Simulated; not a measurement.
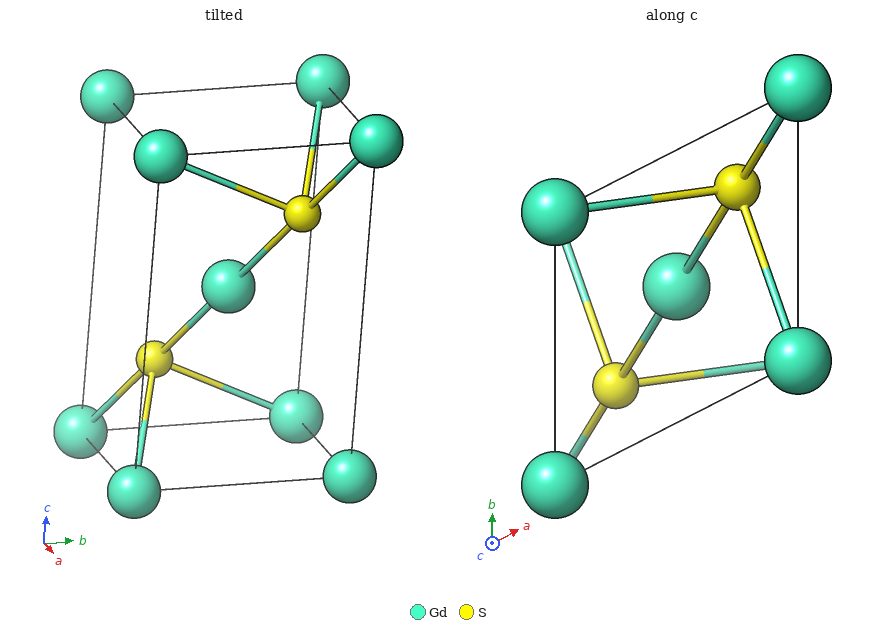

Ball-and-stick representation of a periodic structure, projected slightly off an axis and along the c axis. Thin lines show the unit cell, with boundary atoms drawn in all their periodic places.

GdS, a = 3.960 Å, b = 3.960 Å, c = 6.885 Å, α = 73.29°, β = 73.29°, γ = 60.00°. Strictly the space group is R-3m (No. 166, within 0.01 Å). It is a distorted form of a face-centred cubic structure, space group Fm-3m (No. 225) within 0.25 Å: rock salt (NaCl type). Its origin is a structure type filled with these elements by a generator (whether the compound takes this form wasn't checked). Earlier steps of the study may have refined or changed the cell and positions. It was run through an electronic-structure code as a DFT input.

This one geometry was computed with an electronic-structure code (DFT, plane waves, PAW) at four levels of theory: LDA, PBE, r2SCAN and PBEsol.

Which level gives the highest pressure at this volume, and what does that say about its equilibrium volume?

Highest: PBE (0.0 GPa), which points to the largest equilibrium volume. Lowest, with the smallest volume: LDA (-6.3 GPa). Levels within 0.5 GPa of each other can't be told apart.

How does the band gap change with the level of theory?

All levels give a metal.

Collect the results in a table.

| level | cutoff (eV) | k-mesh of the run's cell | gap (eV) | pressure (GPa) | absolute moment (μB/atom) |
| --- | --- | --- | --- | --- | --- |
| LDA | 420 | 10×10×5 | metal | -6.3 | 3.50 |
| PBE | 420 | 10×10×5 | metal | 0.0 | 3.53 |
| r2SCAN | 500 | 10×10×5 | metal | -0.9 | 3.66 |
| PBEsol | 420 | 10×10×5 | metal | -4.0 | 3.53 |

Gaps are taken on the k-mesh, the band path or extra points of each run.

Timing: 4 timed runs behind this (inputs of 4 atoms) took 13 s to 1.8 min of wall time each, on 2 threads of Intel Xeon Platinum 8259CL (Skylake/Cascade Lake). Among them: PBEsol single point, 13 s; LDA single point, 14 s; r2SCAN single point, 40 s. Launch command: `dft run input.yaml --threads 2 --pin off --max-ram 2662MiB --backend cpu --events-out ev --progress --plain --runs-dir out`. This isn't a like-for-like benchmark. The hosts were shared, and the program was a development build.
